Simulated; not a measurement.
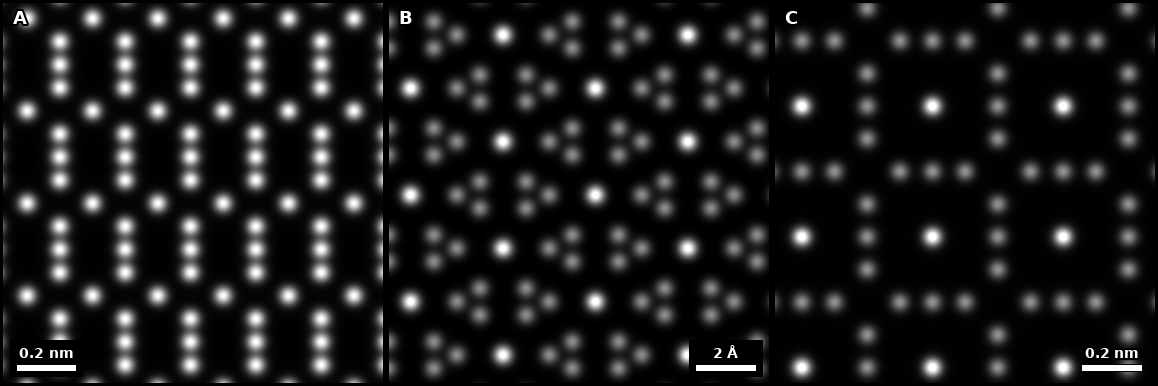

Three views of Cu (Pm-3n, No. 223) along different zone axes. Simulated incoherent Z contrast: every atom adds Z^1.6 spread by a probe of 0.50 Å full width; channelling and multiple scattering are left out. The probe carries 15 % of its weight in a tail 2.5 times as wide. Structure: coordinates from a relaxation with DFT, LDA (PW92), plane waves (420 eV) with PAW, scalar-relativistic; the starting structure was generated, so it need not be a known form of this composition.

```cif
data_structure
_symmetry_space_group_name_H-M 'Pm-3n'
_symmetry_Int_Tables_number 223
_cell_length_a 4.4706
_cell_length_b 4.4706
_cell_length_c 4.4706
_cell_angle_alpha 90.000
_cell_angle_beta 90.000
_cell_angle_gamma 90.000
_cell_volume 89.35
loop_
_atom_site_label
_atom_site_type_symbol
_atom_site_symmetry_multiplicity
_atom_site_Wyckoff_symbol
_atom_site_fract_x
_atom_site_fract_y
_atom_site_fract_z
_atom_site_occupancy
Cu1 Cu 2 a 0.00000 0.00000 0.00000 1
Cu2 Cu 6 c 0.25000 0.00000 0.50000 1
```

> Match the panels to the zone axes [001], [110] and [111].

A is [110]: projected cell 2.24 × 3.16 Å, 90°, plane group p2mm. B is [111]: projected cell 3.65 × 3.65 Å, 120°, plane group p6mm. C is [001]: projected cell 4.47 × 4.47 Å, 90°, plane group p4mm.

Time and hardware: the run behind this (8 atoms in its input) took 32 s on 2 threads (processor not recorded). The program was a development build.
